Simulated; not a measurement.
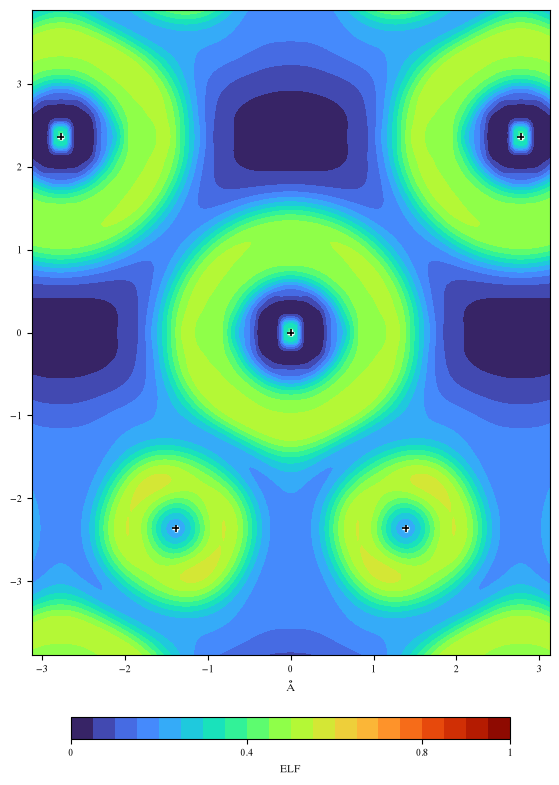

The ELF on a plane through atoms (crosses mark nuclei in the plane).

Level of theory: DFT PBE, scalar-relativistic, plane waves, PAW.

Candidates:
A. TePd, a = 4.09 Å, b = 4.09 Å, c = 5.55 Å, α = 90.00°, β = 90.00°, γ = 120.00°. Space group P6₃/mmc; a generated structure, not necessarily the stable one; changed on purpose from its base cell (volume × 0.91, shape and atoms relaxed); computed pressure about 12 GPa in this cell.
B. ZnCdSe2, a = 4.19 Å, b = 7.32 Å, c = 6.91 Å, α = 90.00°, β = 90.00°, γ = 90.00°. Space group Pmc2₁; a generated structure, not necessarily the stable one.
C. CuNi, a = 2.61 Å, b = 2.61 Å, c = 11.06 Å, α = 90.00°, β = 90.00°, γ = 90.00°. Space group P4/mmm; a generated structure, not necessarily the stable one; changed on purpose from its base cell (volume × 1.10, shape and atoms relaxed); computed pressure about −12 GPa in this cell; spin-polarised.

Which candidate gave the map?

Answer. Candidate A: TePd on the (110) plane of the conventional cell, which holds Te and Pd. Te–Pd (2.74 Å): the ELF is about 0.40 at the midpoint and 0.20 at its lowest between the atoms: no shared electron pair shows on this line.

Wall-clock times: PBE fixed-volume relaxation (2 runs, 4 to 6 atoms), 22 s to 6 min each; PBE single point (8 atoms), 6.8 min. They ran on one thread of Arm Neoverse V1 or Arm Neoverse V2. The times give a sense of scale, and aren't a controlled comparison. The hosts were shared with other jobs. The program was a development build.
